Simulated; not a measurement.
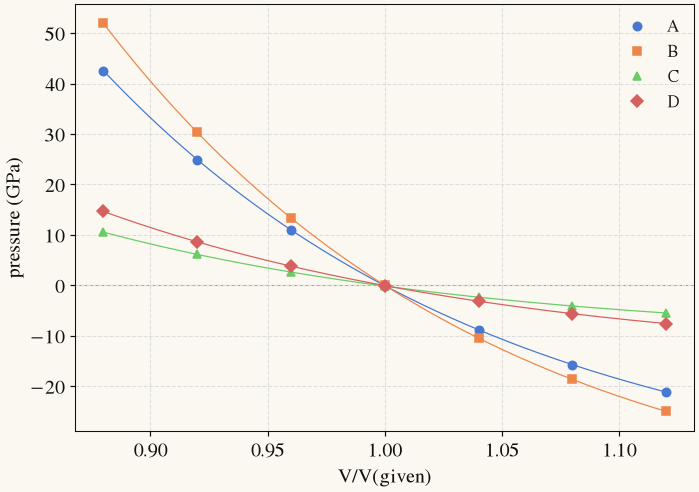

The plot gives the computed pressure against V/V(given), with one curve for each element, for Bi, Ni, Rh and Se (all in space group P6/mmm (No. 191)). The labels are replaced by letters.

How it was computed, with an electronic-structure code: plane-wave DFT, scalar-relativistic PAW made under PBE with cores redone for the functional, no dispersion; the given relaxed cell is scaled uniformly, energy at zero smearing counts from the unscaled cell, pressure at the given Fermi-Dirac smearing is positive in compression. Level: LDA, no spin polarisation.

```json
{"setting": "wave cutoff", "value": "420 eV"}
{"setting": "smearing width", "value": "0.1 eV"}
```

**Which letter stands for which compound?**

A: Ni; B: Rh; C: Bi; D: Se.

Note: held non-magnetic: a magnetic state may lie lower (Ni).

Time and hardware: 28 timed runs behind this (inputs of 3 atoms) needed 2.6 to 7.4 s of wall time each (median 3.5 s), on 2 threads of AMD EPYC 7R43 (Zen 3) or Intel Xeon Platinum 8488C (Sapphire Rapids). The hosts were shared, so the times are rough. The program was a development build.
